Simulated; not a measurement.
CdBr₂ (space group Fm-3m, No. 225). Coordinates: the input geometry of an electronic-structure calculation (not necessarily at equilibrium); the starting structure was generated, so it need not be a known form of this composition.

```
Cd Br
1.0
     6.94086    0.00000    0.00000
     0.00000    6.94086    0.00000
     0.00000    0.00000    6.94086
Cd Br
4 8
Direct
  0.00000 0.00000 0.00000
  0.00000 0.50000 0.50000
  0.50000 0.00000 0.50000
  0.50000 0.50000 0.00000
  0.25000 0.75000 0.75000
  0.25000 0.25000 0.75000
  0.25000 0.25000 0.25000
  0.25000 0.75000 0.25000
  0.75000 0.75000 0.25000
  0.75000 0.25000 0.25000
  0.75000 0.25000 0.75000
  0.75000 0.75000 0.75000
```

Bonds are taken as Br–Cd below 3.4 Å. The graph is simplified in the usual way: terminal and isolated atoms are pruned, two-connected atoms become edges.

Derive the underlying net.

The result is a binodal (4,8)-connected, three-periodic net: Br is a 4-connected node; Cd is an 8-connected node, in the ratio 2:1. It is the flu net, known from fluorite. It is a single net, without interpenetration.

```
node  links  point symbol  coordination sequence
  Br      4            4⁶             4 22 24 82
  Cd      8    4¹²·6¹²·8⁴             8 12 48 42
```

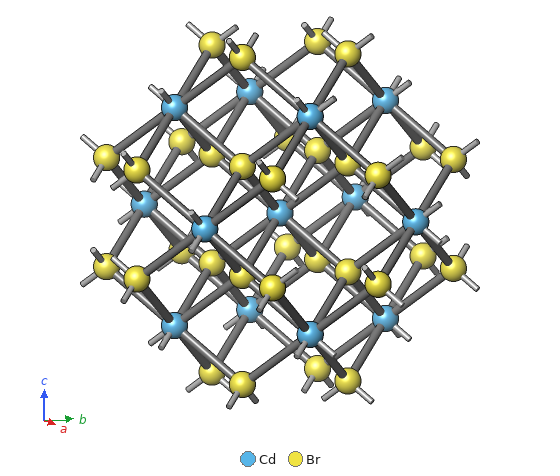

Nodes are coloured by topological kind. Edges to nodes outside the piece are drawn as stubs.

Run time: the HSE06 single point behind this (3 atoms in its input) needed 8.8 s of wall time on 4 threads (processor not recorded). Launch command: `dft run input.yaml --threads 4 --pin off --max-ram 3686MiB --backend cpu --events-out ev --progress --plain --runs-dir out`. The program was a development build.
